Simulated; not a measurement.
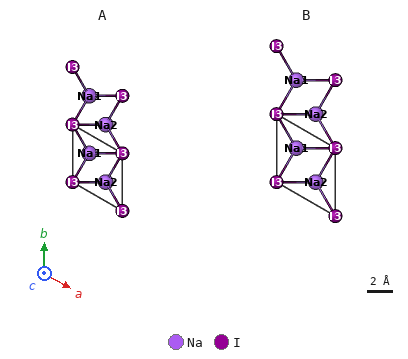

Two geometries of solid Na$_{2}$I (a generated structure, set up in P6/mmm) (coarse preliminary run), drawn at one scale. One is the start of a relaxation, the other its converged end. Style: ball-and-stick. Shown: the cell of the calculation, repeated 1 × 2 × 1 with one cell outlined, along the c axis.

Theory: DFT PBE, scalar-relativistic, plane waves, PAW. (plane-wave cutoff 420 eV; k-point mesh 6 × 6 × 4; occupations gaussian; smearing width 0.1 eV; no spin polarisation; cell and atoms relaxed; force threshold 0.04 eV/Å; at most 70 steps)

> Which of the two is the end point?

Structure B is the relaxed one. Over 6 accepted moves (9 points after the start) the energy falls by 0.461 eV per cell of the calculation. All forces vanish by symmetry, so only the cell relaxes. The pressure goes from 1.57 to 0.05 GPa. The line search rejected the trial step at point 7 of the run, counted from 0. At 2 points the geometry stayed and the basis and grid were re-selected for the new cell (energy shift of 14.3 meV per cell of the calculation at most each time). No atom moves by more than 0.005 Å relative to the cell. Cell: a = b 4.779 → 5.647 Å (+18.2 %), c 5.069 → 3.991 Å (−21.3 %). Volume +9.9 %. Some distances before and after: Na1–Na2 2.759 → 3.260 Å, Na1–I3 3.746 → 3.823 Å. The space group stays P6/mmm (No. 191). The run took 33 s on 1 thread of Intel(R) Xeon(R) Platinum 8259CL CPU @ 2.50GHz (Skylake/Cascade Lake), on a shared host, peak memory 0.44 GiB.
